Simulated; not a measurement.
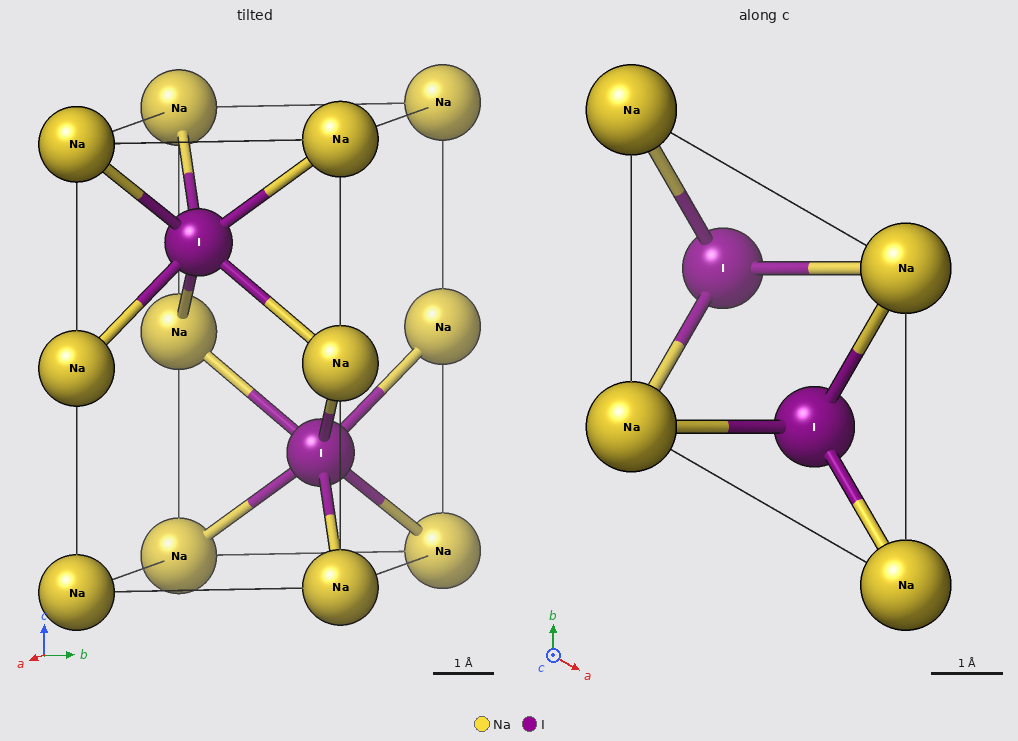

The crystal in a ball-and-stick representation, seen slightly off an axis and along the c axis. Lines trace the edges of the conventional unit cell.

NaI, nickel arsenide (NiAs) type, space group P6_3/mmc (No. 194), a = 4.505 Å, b = 4.505 Å, c = 7.676 Å, α = 90.00°, β = 90.00°, γ = 120.00°. Origin of the cell: a structure type filled with these elements by a generator (whether the compound takes this form wasn't checked). Earlier steps of the study may have refined or changed the cell and positions. It was run through an electronic-structure code as a DFT input.

This one geometry was computed with an electronic-structure code (DFT, plane waves, PAW) at six levels of theory: LDA, r2SCAN, dielectric-dependent PBE0 (fraction 1/eps_inf of PBE), PBE, PBE with spin-orbit coupling and PBE0. It was relaxed beforehand with r2SCAN.

Which level gives the highest pressure at this volume, and what does that say about its equilibrium volume?

Highest: dielectric-dependent PBE0 (fraction 1/eps_inf of PBE) (0.1 GPa), PBE (0.5 GPa), PBE with spin-orbit coupling (0.5 GPa) and PBE0 (0.2 GPa), which points to the largest equilibrium volume. Lowest, with the smallest volume: LDA (-1.6 GPa). Levels within 0.5 GPa of each other can't be told apart.

How does the band gap change with the level of theory?

PBE with spin-orbit coupling: a gap of 3.23 eV, direct; LDA: a gap of 3.26 eV, direct; PBE: a gap of 3.57 eV, direct; r2SCAN: a gap of 4.35 eV, direct; PBE0: a gap of 5.27 eV, direct; dielectric-dependent PBE0 (fraction 1/eps_inf of PBE): a gap of 5.58 eV, direct.

Collect the results in a table.

| level | cutoff (eV) | k-mesh of the run's cell | gap (eV) | pressure (GPa) |
| --- | --- | --- | --- | --- |
| LDA | 420 | 6×6×4 | 3.26 | -1.6 |
| r2SCAN | 500 | 6×6×4 | 4.35 | 0.0 |
| dielectric-dependent PBE0 (fraction 1/eps_inf of PBE) | 420 | 6×6×2 | 5.58 | 0.1 |
| PBE | 420 | 6×6×4 | 3.57 | 0.5 |
| PBE with spin-orbit coupling | 420 | 6×6×4 | 3.23 | 0.5 |
| PBE0 | 420 | 6×6×2 | 5.27 | 0.2 |

Gaps are taken on the k-mesh, the band path or extra points of each run.

Timing: 6 timed runs behind this (inputs of 4 atoms) took 6.1 s to 5.7 min of wall time each (median 31 s), on 2 threads of Intel Xeon at 2.5 GHz (Skylake/Cascade Lake). Of these: LDA single point, 6.1 s; PBE band structure, 16 s; r2SCAN single point, 16 s; PBE0 single point, 4.8 min. Launch command: `dft run input.yaml --threads 2 --pin off --max-ram 2211MiB --backend cpu --events-out ev --progress --plain --runs-dir out`. Each time covers all that its run computed. The hosts were shared, so the times are rough. The program was a development build.
